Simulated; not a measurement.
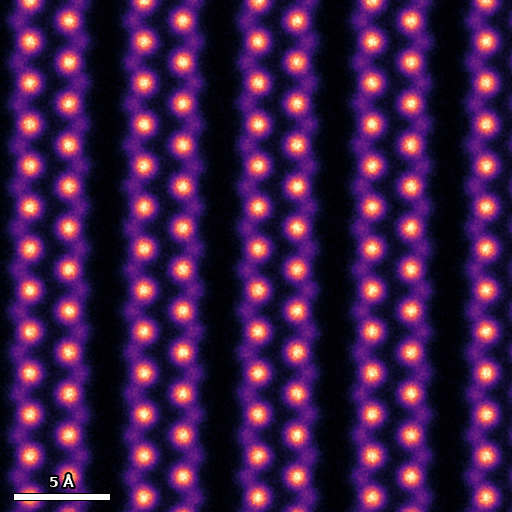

An image along [102] of one of the structures below (computed or model cells, partly hypothetical, each in its standard cell). Simulation: incoherent imaging, intensity Z^1.7 per atom, probe width 0.88 Å, thin sample. The probe carries 25 % of its weight in a tail 2.5 times as wide. Shot noise was added.

A. SrPb
Space group Cmcm (No. 63). a = 4.964 Å, b = 12.000 Å, c = 4.562 Å, α = 90.00°, β = 90.00°, γ = 90.00°
```json
{"atom": "Sr", "site": "4c", "symmetry": "m2m", "x": "0.0000", "y": "0.1342", "z": "0.7500"}
{"atom": "Pb", "site": "4c", "symmetry": "m2m", "x": "0.0000", "y": "0.4148", "z": "0.7500"}
```

B. YRh2
Space group Fd-3m:1 (No. 227). a = 7.551 Å, b = 7.551 Å, c = 7.551 Å, α = 90.00°, β = 90.00°, γ = 90.00°
```
atom  site  symmetry       x       y       z
   Y    8a      -43m  0.2500  0.7500  0.7500
  Rh   16d      .-3m  0.1250  0.1250  0.6250
```

C. LuHg
Space group Pm-3m (No. 221). a = 3.619 Å, b = 3.619 Å, c = 3.619 Å, α = 90.00°, β = 90.00°, γ = 90.00°
| atom | site | symmetry | x | y | z |
| --- | --- | --- | --- | --- | --- |
| Lu | 1a | m-3m | 0.0000 | 0.0000 | 0.0000 |
| Hg | 1b | m-3m | 0.5000 | 0.5000 | 0.5000 |

D. SnO2
Space group P4_2/mnm (No. 136). a = 4.828 Å, b = 4.828 Å, c = 3.238 Å, α = 90.00°, β = 90.00°, γ = 90.00°
```csv
atom,site,symmetry,x,y,z
Sn,2a,m.mm,0.0000,0.0000,0.0000
O,4f,m.2m,0.3066,0.3066,0.0000
```

Q: Which structure was imaged?

A, SrPb. Along [102] the projected cells are A 2.18 × 6.00 Å, 90°; B 1.69 × 2.07 Å, 114°; C 1.62 × 3.62 Å, 90°; D 1.94 × 4.83 Å, 90°. The image repeats as A does, and its brightest columns are Pb.

Structure A: coordinates from a relaxation at fixed volume with DFT PBEsol, scalar-relativistic, plane waves, PAW.

Wall time of the runs: PBEsol single point (2 runs, 2 to 6 atoms), 1.6 to 1.9 s each on 4 to 8 threads; PBEsol fixed-volume relaxation (4 atoms), 17 s on 4 threads; PBE cell relaxation (6 atoms), 19 s on 8 threads. The processor wasn't recorded. Launch command of the longest: `dft run input.yaml --threads 8 --pin off --max-ram 12288MiB --backend cpu --events-out ev --progress --plain --runs-dir out`. This isn't a like-for-like benchmark. The program was a development build.
